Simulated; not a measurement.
**Rb on Co(0001): change of the work function**

How does one ordered layer of Rb (fcc site) change the work function of Co(0001), and what dipole does each adsorbate carry?

Method: plane-wave DFT, PBE, built-in PAW.

### Step 1. Set-up

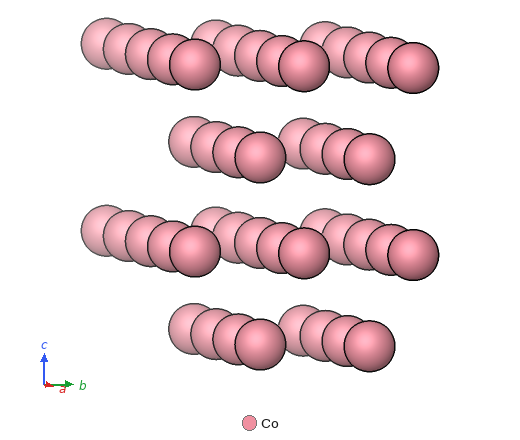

The cell as given, from the side, with the c axis up (cobalt pink). 4×2×1 cells are drawn. Some periodic images of atoms are drawn too.

The cell holds 4 atoms: 4 Co. Cell: a = 2.510 Å, b = 2.510 Å, c = 24.107 Å, α = 90.0°, β = 90.0°, γ = 60.0°. Vacuum lies along c.

### Step 2. The clean slab

The bare slab comes first, as the zero from which every change is counted. The two lowest layers are held at bulk places and the upper ones relax. The dipole correction removes the false field that a one-sided slab makes across the periodic vacuum, so each face gets a flat vacuum level of its own.

Input file input.yaml:

```yaml
crystal:
  lattice:
    - [2.51, 0.0, 0.0]
    - [1.255, 2.1737237635, 0.0]
    - [0.0, 0.0, 24.10683]
  atoms:
    - { symbol: Co, position: [0.6666666667, 0.6666666667, 0.3733381784], spin: 1.7 }
    - { symbol: Co, position: [0.0, 0.0, 0.4577793928], spin: 1.7 }
    - { symbol: Co, position: [0.6666666667, 0.6666666667, 0.5422206072], spin: 1.7 }
    - { symbol: Co, position: [0.0, 0.0, 0.6266618216], spin: 1.7 }
magnetization:
  spin_polarized: true
kpoints:
  mp_grid: { grid: [14, 14, 1] }
hamiltonian:
  xc: pbe
scf:
  occupations: { method: fermi_dirac, width: 0.1 }
  convergence: { dr2_threshold: 1.0e-08 }
efield:
  axis: 3
  dipole_correction: true
  ramp_position: 0.97
  ramp_width: 0.06
relax:
  f_tol: 0.02
  max_steps: 60
  constraints: [{ sites: [0, 1] }]
output:
  write_potential: true
  write_density: true
  volumetric_format: npy
```

On the command line:

```bash
$ dft run input.yaml --threads 4 --pin off --max-ram 12288MiB --backend cpu --events-out ev --progress --plain --runs-dir out
```

Numbers of over 12 decimals in the logs are rounded to 6 here.

Output:

```text
Engine: dft, aarch64-unknown-linux-gnu
Pseudopotentials: kind: paw
Pseudopotential: Co, paw, valence charge 17, recommended cutoff 420 eV (normal), Co.paw
Functional definition: PBE
  parameter kappa = 0.804
  parameter beta = 0.066725
  exchange = pbe_x(kappa = kappa, mu = beta*pi^2/3)
  correlation = pbe_c(beta = beta)
Crystal: 4 atoms, lattice volume = 131.528 Å³
Basis set: ecut = 420 eV, 2559 PW (Γ), exchange–correlation on 36×36×324 points (8 copies of the dense FFT grid, shifted against one another)
Bands: 45, of which v1, the nominal top of the filled ones, is band 34 counted from 1 (33 counted from 0)
Symmetry: 6 space group operations
k-points: 24 of 196 (time reversal used)
Non-local potential: Co, projectors of the file, l = 0: 3, l = 1: 2, l = 2: 3, l = 3: 1
PAW form: soft (Blöchl's): semilocal exchange-correlation on the pseudo side does not see the compensation charge
PAW one-centre angular grid: Co, 590 points (default); XC on 64 Gauss nodes
Initial density: superposition of atomic densities (neutral atoms: chi_scale 0, normalization atom)
Starting moments: Σ|m| = 6.8 μB on 4 of 4 sites
Initial wavefunctions: pseudopotential atomic-orbital guess
Functional: x = pbe(κ = 0.804, μ = 0.219515), c = pbe(β = 0.066725)
SCF iter   1: F=—  HF=-20501.301655 eV  |F-HF|=—  |Δ(HF+E_count)|=         —  Δρ=4.96e-2 (↑1.05e-2 ↓4.96e-2)  dr2=5.46e0  dr2_m=7.33e-1  M=6.868 μB ∫|m|=7.073 μB  β_m=1.00  ethr=3.10e-3  p=0.000 e·Å  D=5.04e-13 V/Å  ΔV_dip=-0.00 eV  dr2_dipole=9.13e-8  V_vac-E_F(+/−)=7.43/7.43 eV  ⟨swp⟩=11.7  Hψ=11324  notcnv=0  defer=18
Mixer restart at iter 1: flushing history
efield: sawtooth ramp at fractional position 0.9700 (set: `efield.ramp_position`, or a place that a band, a saddle search or an elastic batch's reference lends), width 0.0600; the density the first Hamiltonian is built on has a dipole p = 0.000 e·Å; the dipole correction subtracts the counter field D = 5.04e-13 V/Å, which shifts the + side's vacuum level by -0.00 eV against the − side's; the planar-averaged density in the ramp window peaks in size at 9.3e-6 e/Å³
preconditioner: auto → LDOS  [metal: Δε(μ)=0.016 eV  Ē_g=6.897 eV  σ=0.100 eV  W_gap=0.04  n_scr=18 (ndim 8)  ℏωp=19.4 eV  f_vac=0.597  D(μ)=4.52/eV (n_scr^D=18)]
spin=Collinear: LDOS preconditioning applied to the charge; magnetization (m = ρ↑ − ρ↓) channel mixes plain (no charge-response kernel on spin).
SCF iter   2: F=—  HF=-20500.655876 eV  |F-HF|=—  |Δ(HF+E_count)|=   6.46e-1  Δρ=1.22e-2 (↑1.22e-2 ↓7.38e-3)  dr2=4.59e-1  dr2_m=7.10e-2  M=6.883 μB ∫|m|=7.353 μB  β_m=0.34  ethr=3.10e-3  p=-0.000 e·Å  D=-1.63e-5 V/Å  ΔV_dip=0.00 eV  dr2_dipole=1.10e-8  V_vac-E_F(+/−)=6.49/6.49 eV  ⟨swp⟩=2.8  Hψ=3897  notcnv=0  defer=52
density mixer auto → msr1: a metal under ldos (density of states about μ 3.21 of a free-electron gas's, 18 screened modes)
SCF iter   3: F=—  HF=-20501.971549 eV  |F-HF|=—  |Δ(HF+E_count)|=    1.32e0  Δρ=4.67e-3 (↑4.67e-3 ↓4.44e-3)  dr2=8.61e-2  dr2_m=1.49e-2  M=6.885 μB ∫|m|=7.435 μB  β_m=0.48  ethr=6.75e-4  p=-0.000 e·Å  D=-1.71e-5 V/Å  ΔV_dip=0.00 eV  dr2_dipole=5.00e-9  V_vac-E_F(+/−)=5.88/5.88 eV  ⟨swp⟩=3.0  Hψ=3741  notcnv=0  defer=51
SCF iter   4: F=—  HF=-20502.967192 eV  |F-HF|=—  |Δ(HF+E_count)|=         —  Δρ=4.94e-3 (↑4.94e-3 ↓2.72e-3)  dr2=4.38e-2  dr2_m=6.00e-3  M=6.911 μB ∫|m|=7.579 μB  β_m=0.48  ethr=1.27e-4  p=-0.000 e·Å  D=-1.91e-7 V/Å  ΔV_dip=0.00 eV  dr2_dipole=1.53e-8  V_vac-E_F(+/−)=5.25/5.25 eV  ⟨swp⟩=3.2  Hψ=4762  notcnv=0  defer=53
SCF iter   5: F=—  HF=-20503.129318 eV  |F-HF|=—  |Δ(HF+E_count)|=   1.62e-1  Δρ=2.40e-3 (↑1.64e-3 ↓2.40e-3)  dr2=1.32e-2  dr2_m=1.29e-3  M=6.846 μB ∫|m|=7.537 μB  β_m=0.67  ethr=6.44e-5  p=-0.000 e·Å  D=-4.36e-6 V/Å  ΔV_dip=0.00 eV  dr2_dipole=4.66e-10  V_vac-E_F(+/−)=5.09/5.09 eV  ⟨swp⟩=2.3  Hψ=3991  notcnv=0  defer=62
SCF iter   6: F=—  HF=-20503.158768 eV  |F-HF|=—  |Δ(HF+E_count)|=   2.95e-2  Δρ=9.35e-4 (↑7.53e-4 ↓9.35e-4)  dr2=2.47e-3  dr2_m=1.20e-4  M=6.815 μB ∫|m|=7.517 μB  β_m=0.82  ethr=1.94e-5  p=0.000 e·Å  D=1.05e-6 V/Å  ΔV_dip=-0.00 eV  dr2_dipole=6.16e-9  V_vac-E_F(+/−)=5.03/5.03 eV  ⟨swp⟩=2.2  Hψ=3795  notcnv=0  defer=62
SCF iter   7: F=—  HF=-20503.161773 eV  |F-HF|=—  |Δ(HF+E_count)|=   3.00e-3  Δρ=5.24e-4 (↑5.24e-4 ↓4.70e-4)  dr2=9.86e-4  dr2_m=1.08e-5  M=6.800 μB ∫|m|=7.510 μB  β_m=0.72  ethr=3.63e-6  p=-0.000 e·Å  D=-7.13e-6 V/Å  ΔV_dip=0.00 eV  dr2_dipole=4.32e-8  V_vac-E_F(+/−)=5.00/5.00 eV  ⟨swp⟩=2.5  Hψ=4216  notcnv=0  defer=64
SCF iter   8: F=—  HF=-20503.161721 eV  |F-HF|=—  |Δ(HF+E_count)|=   5.22e-5  Δρ=1.95e-4 (↑1.19e-4 ↓1.95e-4)  dr2=6.26e-5  dr2_m=5.90e-6  M=6.798 μB ∫|m|=7.512 μB  β_m=0.69  ethr=1.45e-6  p=0.000 e·Å  D=1.86e-6 V/Å  ΔV_dip=-0.00 eV  dr2_dipole=2.11e-9  V_vac-E_F(+/−)=4.99/4.99 eV  ⟨swp⟩=2.6  Hψ=4109  notcnv=0  defer=65
SCF iter   9: F=—  HF=-20503.161728 eV  |F-HF|=—  |Δ(HF+E_count)|=   7.30e-6  Δρ=4.50e-5 (↑3.21e-5 ↓4.50e-5)  dr2=6.00e-6  dr2_m=5.14e-7  M=6.797 μB ∫|m|=7.513 μB  β_m=0.68  ethr=9.20e-8  p=-0.000 e·Å  D=-8.13e-7 V/Å  ΔV_dip=0.00 eV  dr2_dipole=2.23e-9  V_vac-E_F(+/−)=4.98/4.98 eV  ⟨swp⟩=2.2  Hψ=3176  notcnv=0  defer=65
SCF iter  10: F=—  HF=-20503.161731 eV  |F-HF|=—  |Δ(HF+E_count)|=   2.72e-6  Δρ=1.32e-5 (↑1.16e-5 ↓1.32e-5)  dr2=1.97e-7  dr2_m=1.34e-7  M=6.797 μB ∫|m|=7.513 μB  β_m=0.75  ethr=8.82e-9  p=0.000 e·Å  D=8.33e-7 V/Å  ΔV_dip=-0.00 eV  dr2_dipole=4.08e-11  V_vac-E_F(+/−)=4.98/4.98 eV  ⟨swp⟩=2.4  Hψ=3732  notcnv=0  defer=65
SCF iter  11: F=—  HF=-20503.161731 eV  |F-HF|=—  |Δ(HF+E_count)|=   3.92e-7  Δρ=1.31e-5 (↑4.19e-6 ↓1.31e-5)  dr2=1.86e-7  dr2_m=4.98e-8  M=6.796 μB ∫|m|=7.513 μB  β_m=0.85  ethr=2.89e-10  p=-0.000 e·Å  D=-1.88e-6 V/Å  ΔV_dip=0.00 eV  dr2_dipole=3.56e-9  V_vac-E_F(+/−)=4.98/4.98 eV  ⟨swp⟩=3.0  Hψ=4443  notcnv=0  defer=65
SCF iter  12: F=—  HF=-20503.161731 eV  |F-HF|=—  |Δ(HF+E_count)|=   5.78e-8  Δρ=7.09e-6 (↑4.47e-6 ↓7.09e-6)  dr2=1.24e-7  dr2_m=1.15e-8  M=6.796 μB ∫|m|=7.513 μB  β_m=0.76  ethr=2.74e-10  p=0.000 e·Å  D=3.40e-6 V/Å  ΔV_dip=-0.00 eV  dr2_dipole=1.53e-8  V_vac-E_F(+/−)=4.98/4.98 eV  ⟨swp⟩=2.0  Hψ=3014  notcnv=0  defer=65
SCF iter  13: F=—  HF=-20503.161731 eV  |F-HF|=—  |Δ(HF+E_count)|=   2.41e-8  Δρ=2.28e-6 (↑2.28e-6 ↓2.01e-6)  dr2=1.54e-8  dr2_m=2.06e-9  M=6.796 μB ∫|m|=7.513 μB  β_m=0.68  ethr=1.82e-10  p=-0.000 e·Å  D=-1.36e-6 V/Å  ΔV_dip=0.00 eV  dr2_dipole=1.23e-9  V_vac-E_F(+/−)=4.98/4.98 eV  ⟨swp⟩=2.1  Hψ=3182  notcnv=0  defer=65
[...]
preconditioner: auto → LDOS  [metal: Δε(μ)=0.064 eV  Ē_g=6.722 eV  σ=0.100 eV  W_gap=0.16  n_scr=12 (ndim 8)  ℏωp=19.4 eV  f_vac=0.612  D(μ)=3.70/eV (n_scr^D=16)]
spin=Collinear: LDOS preconditioning applied to the charge; magnetization (m = ρ↑ − ρ↓) channel mixes plain (no charge-response kernel on spin).
SCF iter   2: F=—  HF=-20503.184989 eV  |F-HF|=—  |Δ(HF+E_count)|=   8.78e-5  Δρ=1.22e-4 (↑1.22e-4 ↓1.20e-4)  dr2=2.99e-4  dr2_m=1.19e-6  M=6.772 μB ∫|m|=7.474 μB  β_m=0.31  ethr=1.39e-6  p=0.002 e·Å  D=2.51e-3 V/Å  ΔV_dip=-0.06 eV  dr2_dipole=1.15e-4  V_vac-E_F(+/−)=4.94/5.00 eV  ⟨swp⟩=2.1  Hψ=3197  notcnv=0  defer=79
density mixer auto → msr1: a metal under ldos (density of states about μ 2.81 of a free-electron gas's, 18 screened modes)
SCF iter   3: F=—  HF=-20503.184989 eV  |F-HF|=—  |Δ(HF+E_count)|=   3.76e-8  Δρ=1.23e-4 (↑1.23e-4 ↓6.41e-5)  dr2=7.86e-5  dr2_m=5.03e-6  M=6.772 μB ∫|m|=7.474 μB  β_m=0.43  ethr=4.39e-7  p=0.002 e·Å  D=2.39e-3 V/Å  ΔV_dip=-0.06 eV  dr2_dipole=2.54e-5  V_vac-E_F(+/−)=4.94/4.99 eV  ⟨swp⟩=1.6  Hψ=2360  notcnv=0  defer=79
SCF iter   4: F=—  HF=-20503.185003 eV  |F-HF|=—  |Δ(HF+E_count)|=   1.40e-5  Δρ=5.55e-5 (↑5.01e-5 ↓5.55e-5)  dr2=2.16e-5  dr2_m=2.47e-6  M=6.773 μB ∫|m|=7.475 μB  β_m=0.50  ethr=1.16e-7  p=0.002 e·Å  D=2.44e-3 V/Å  ΔV_dip=-0.06 eV  dr2_dipole=6.12e-6  V_vac-E_F(+/−)=4.93/4.99 eV  ⟨swp⟩=1.9  Hψ=2642  notcnv=0  defer=79
SCF iter   5: F=—  HF=-20503.185011 eV  |F-HF|=—  |Δ(HF+E_count)|=   8.64e-6  Δρ=5.18e-5 (↑5.18e-5 ↓3.23e-5)  dr2=9.20e-7  dr2_m=2.00e-6  M=6.773 μB ∫|m|=7.476 μB  β_m=0.64  ethr=3.18e-8  p=0.002 e·Å  D=2.48e-3 V/Å  ΔV_dip=-0.06 eV  dr2_dipole=2.20e-7  V_vac-E_F(+/−)=4.93/4.99 eV  ⟨swp⟩=2.0  Hψ=3042  notcnv=0  defer=79
SCF iter   6: F=—  HF=-20503.185015 eV  |F-HF|=—  |Δ(HF+E_count)|=   3.55e-6  Δρ=2.49e-5 (↑2.49e-5 ↓7.63e-6)  dr2=7.40e-7  dr2_m=1.74e-7  M=6.774 μB ∫|m|=7.476 μB  β_m=0.62  ethr=1.35e-9  p=0.002 e·Å  D=2.51e-3 V/Å  ΔV_dip=-0.06 eV  dr2_dipole=1.44e-8  V_vac-E_F(+/−)=4.93/4.99 eV  ⟨swp⟩=2.9  Hψ=4244  notcnv=0  defer=79
SCF iter   7: F=—  HF=-20503.185015 eV  |F-HF|=—  |Δ(HF+E_count)|=   1.94e-7  Δρ=8.76e-6 (↑7.69e-6 ↓8.76e-6)  dr2=3.09e-7  dr2_m=2.25e-8  M=6.774 μB ∫|m|=7.476 μB  β_m=0.56  ethr=1.09e-9  p=0.002 e·Å  D=2.51e-3 V/Å  ΔV_dip=-0.06 eV  dr2_dipole=6.05e-8  V_vac-E_F(+/−)=4.93/4.99 eV  ⟨swp⟩=2.1  Hψ=3789  notcnv=0  defer=79
SCF iter   8: F=—  HF=-20503.185015 eV  |F-HF|=—  |Δ(HF+E_count)|=   5.29e-8  Δρ=3.59e-6 (↑3.59e-6 ↓2.00e-6)  dr2=1.11e-8  dr2_m=8.55e-9  M=6.774 μB ∫|m|=7.476 μB  β_m=0.67  ethr=4.54e-10  p=0.002 e·Å  D=2.51e-3 V/Å  ΔV_dip=-0.06 eV  dr2_dipole=7.20e-10  V_vac-E_F(+/−)=4.93/4.99 eV  ⟨swp⟩=2.6  Hψ=3583  notcnv=0  defer=79
SCF iter   9: F=—  HF=-20503.185015 eV  |F-HF|=—  |Δ(HF+E_count)|=   3.42e-8  Δρ=1.91e-6 (↑1.80e-6 ↓1.91e-6)  dr2=1.44e-8  dr2_m=1.35e-9  M=6.774 μB ∫|m|=7.476 μB  β_m=0.54  ethr=1.63e-11  p=0.002 e·Å  D=2.51e-3 V/Å  ΔV_dip=-0.06 eV  dr2_dipole=2.54e-11  V_vac-E_F(+/−)=4.93/4.99 eV  ⟨swp⟩=2.7  Hψ=4102  notcnv=0  defer=79
SCF iter  10: F=—  HF=-20503.185015 eV  |F-HF|=—  |Δ(HF+E_count)|=   3.97e-9  Δρ=6.89e-7 (↑6.89e-7 ↓5.71e-7)  dr2=3.21e-10  dr2_m=3.21e-10  M=6.774 μB ∫|m|=7.476 μB  β_m=0.63  ethr=1.63e-11  p=0.002 e·Å  D=2.51e-3 V/Å  ΔV_dip=-0.06 eV  dr2_dipole=5.23e-12  V_vac-E_F(+/−)=4.93/4.99 eV  ⟨swp⟩=2.1  Hψ=3522  notcnv=0  defer=79
SCF iter  11: F=-20503.185015 eV  HF=-20503.185015 eV  |F-HF|=5.17e-9  |Δ(HF+E_count)|=   5.80e-9  Δρ=8.12e-7 (↑4.94e-7 ↓8.12e-7)  dr2=5.17e-9  dr2_m=1.32e-10  M=6.774 μB ∫|m|=7.476 μB  ethr=1.00e-12  p=0.002 e·Å  D=2.51e-3 V/Å  ΔV_dip=-0.06 eV  dr2_dipole=1.46e-9  V_vac-E_F(+/−)=4.93/4.99 eV  ⟨swp⟩=6.3  Hψ=12694  notcnv=0
SCF 4 converged in 11 iterations: F = -20503.185015 eV  dr2 = 5.17e-9
relax step   4: F+E_penalty+E_count = -20503.18501476 eV  Δ(F+E_penalty+E_count) = -2.550e-4 eV  max|allowed force component| = 6.112e-3 eV/Å  Δτ_max = 0.0078 Å  (11 SCF iters, accepted)
NSCF: frozen V_eff on 24 k-points
the band table was solved once a step of the walk had ended and its energy, with any forces and stress, was formed, with the checks that follow a solve (11858 applications of the Hamiltonian). They found nothing against the state; the energy, forces and stress were not computed again (output.eigenvalues in the input reference)
WARN: The output density's exchange-correlation potential varies sharply where the density is thin. Do not read a vacuum level from v_tot or v_xc, or from such a field of the output density. On a cell that repeats whose density bears no net charge and no dipole along the vacuum's axis use v_es (v_loc + v_h of the components); under efield.dipole_correction with no amplitude use v_es + v_field, which holds any externa [...]
SCF converged after 11 iterations
Magnetization: 6.7737 μB (37.3869 up, 30.6131 down)
Absolute magnetization: 7.4788 μB (∫|ρ↑−ρ↓|, with the PAW one-centre terms)
Spin contamination: 0.1479 ħ² per cell (⟨S²⟩ above its minimum at these occupations)
Per-site moments (μB) at R_I (Å): [(1.806746, 1.030734), (1.746841, 1.030734), (1.732019, 1.000957), (1.780767, 1.000957)]
Free energy (F): -20503.185015 eV
Harris-Foulkes:  -20503.185015 eV  (|F-HF|=5.17e-9)
Internal energy: -20503.056442 eV  (E = F + TS)
E sigma→0 (E₀):  -20503.120729 eV
Entropy (-TS):   -0.128572 eV (-32.143 meV/atom)
Fermi energy:    2.952847 eV
Dipole field:    D = 0.002571 V/Å  (p = 0.001869 e·Å, saw-weighted, corrected)
Work function:   Φ+ = 4.9295 eV   Φ− = 4.9915 eV
Levels:          The Fermi level and band energies are counted from a zero that moves with the ramp; work functions are not
--- Per-component energies (eV) ---
  E_band       = -2041.884007
  E_kinetic    = 1808.885659
  E_local      = -151295.516245  (includes V_loc(G=0)·N_el)
  E_nonlocal   = 1821.401989
  E_hartree    = 74199.135592
  E_xc         = -632.266264
  E_vxc        = -815.559016  (∫ρ·V_xc dr)
  E_paw        = -6063.666947  (= ΣΔE_a)
  E_vpaw       = -1959.374113  (= ΣTr[D̂ρ^β])
  E_aug_tail   = 0.000301  (compensation charges beyond the density's cutoff)
  E_efield     = 0.000002  (sawtooth field / dipole correction)
  E_vefield    = 0.002948  (∫n·V_field dr)
  E_ewald      = 59658.969469
  E_smearing   = -0.128572  (= −TS)
  E_closure    = -0.000000  (closes the sum)
  Σ components = -20503.185015   (vs F -20503.185015, Δ=0.00e0)
--- Forces (eV/Å), atoms counted from 1 ---
  atom   1  Co     0.00000000     0.00000000     0.49639002
  atom   2  Co    -0.00000000     0.00000000    -0.49476534
  atom   3  Co     0.00000000    -0.00000000     0.00447076
  atom   4  Co     0.00000000    -0.00000000    -0.00611239
  max |Σ_I F_I| component: 1.69e-5 eV/Å
--- Band table (eV; the first three rows and the last of 48) ---
  k-point 0 ↑: bands = [... 30 lower, 0.6085, 1.1345, 1.1345, 1.5275, 1.5275, 1.8880, 1.8880, 2.0261, ... 7 higher]
  k-point 1 ↑: bands = [... 30 lower, 0.6754, 1.0700, 1.1111, 1.4478, 1.5110, 1.5771, 1.7882, 1.8878, ... 7 higher]
  k-point 2 ↑: bands = [... 30 lower, 0.8513, 0.8617, 1.1005, 1.1098, 1.4364, 1.4794, 1.8850, 1.9938, ... 7 higher]
  k-point 23 ↓: bands = [... 30 lower, 3.1175, 3.6966, 3.7526, 3.7979, 3.9285, 3.9879, 7.8890, 8.4576, ... 7 higher]
--- Relaxed structure (4 steps of the walk, 4 accepted, 0 SCFs on fresh bases) ---
  F+E_penalty+E_count = -20503.18501476 eV   max|allowed force component| = 6.112e-3 eV/Å
  atoms:
    - { symbol: Co, position: [0.666667, 0.666667, 0.373338] }
    - { symbol: Co, position: [0.0, 0.0, 0.4577793928] }
    - { symbol: Co, position: [0.666667, 0.666667, 0.542676] }
    - { symbol: Co, position: [-3.999945413787103e-18, 0, 0.623413] }
```

Wall time 34 s (4 threads of Arm Neoverse V2, shared host); peak memory 0.55 GiB.

Relaxation path:

```tsv
step	energy less that of the first step (eV)	largest force component (eV/Å)
1	0.0000	0.4824
2	-0.0152	0.3175
3	-0.0230	0.0621
4	-0.0233	0.0061
```

Forces are held to the 6 operations that the run works with; a distortion that breaks them can't arise in this run.

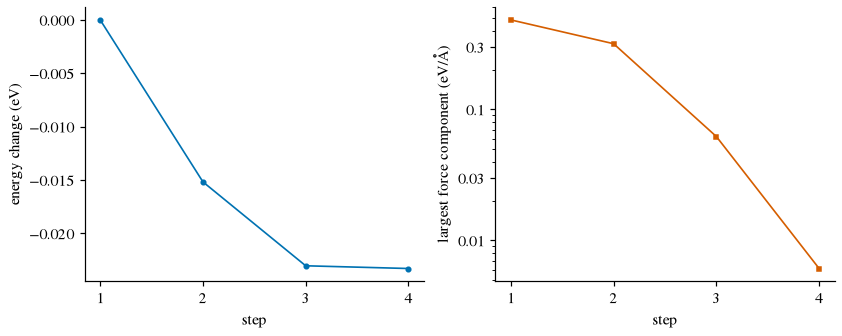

Energy and largest force along the relaxation.

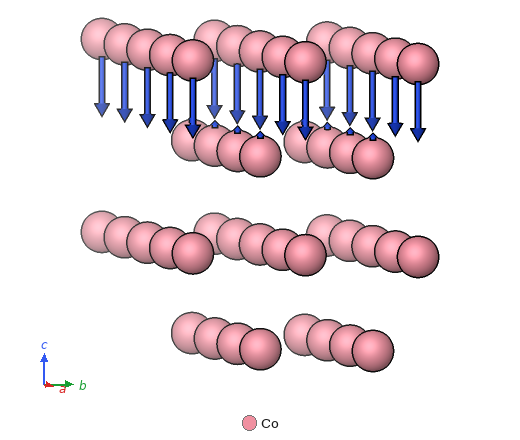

Displacements in the relaxation, exaggerated; the longest in the cell stands for 0.08 Å. 4×2×1 cells are drawn. Some periodic images of atoms are drawn too.

The atoms that moved most (Å):

```tsv
atom	dx	dy	dz	length
Co4	0.000	0.000	-0.078	0.078
Co3	0.000	0.000	0.011	0.011
```

Final coordinates:

```xyz
4
Lattice="2.5100 0.0000 0.0000 1.2550 2.1737 0.0000 0.0000 0.0000 24.1068" Properties=species:S:1:pos:R:3
Co    2.5100    1.4491    9.0000
Co    0.0000    0.0000   11.0356
Co    2.5100    1.4491   13.0822
Co    0.0000    0.0000   15.0285
```

Numbers from this step:

```
energy at zero smearing        : -20503.1207 eV
total moment                   : 6.774 μB
site moments                   : 1.807, 1.747, 1.732, 1.781 μB
work function, upper face      : 4.929 eV
work function, lower face      : 4.991 eV
dipole along the normal        : 0.001869 e·Å
step between the vacuum levels : -0.06197 eV
```

Running mean over 2.03561 Å of the planar mean; the ramp of the sawtooth is left out. Table of electron's electrostatic potential energy less the Fermi level by z:

```tsv
z (Å)	electron's electrostatic potential energy less the Fermi level (eV)
4	4.99
6	4.93
8	-3.45
10	-10.5
12	-10.4
14	-11.5
16	-3.82
18	4.86
20	4.93
```

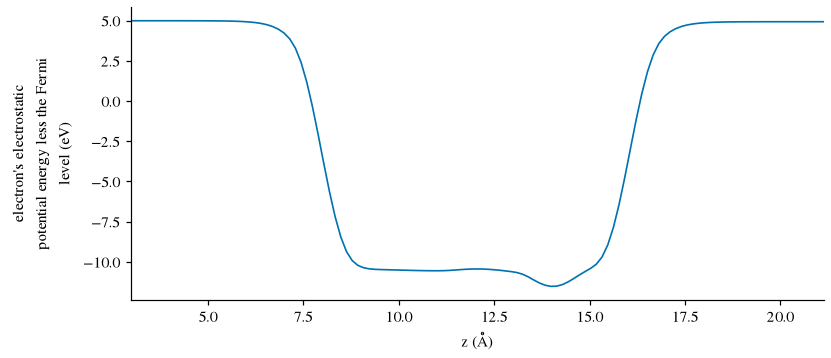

Electron's electrostatic potential energy less the Fermi level against z.

Site moment by atom:

```tsv
atom	site moment (μB)
Co1	1.81
Co2	1.75
Co3	1.73
Co4	1.78
```

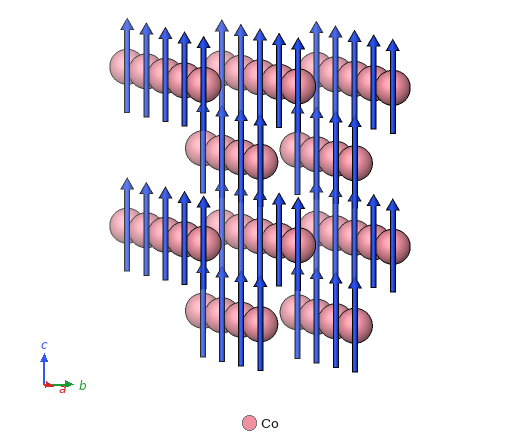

Site moment as arrows, the longest 1.81 μB. Up and down stand for the sign. Arrows give size and sign along the axis of quantisation, drawn up and down the page. 4×2×1 cells are drawn. Some periodic images of atoms are drawn too.

The relaxation took 4 steps and lowered the energy by 0.023 eV; the largest force on the free atoms ends at 0.0061 eV/Å.

The work function of the upper face is 4.93 eV.

(Part 1 of 4 ends here.)

[Logs are printed without paths, hosts, clocks, repeated set-up lines and the standing remarks that a program may print on its own settings, such as how far it seeks lower states.]

[Hosts, paths, dates, database ids (printed as entryN), source tags and the programs' standing remarks are cut or masked in the printed files.]

[Maps of the electrostatic potential energy from the program leave out the sawtooth potential of an applied field or a dipole correction, so their vacuum need not be flat; planar profiles and work functions include it.]
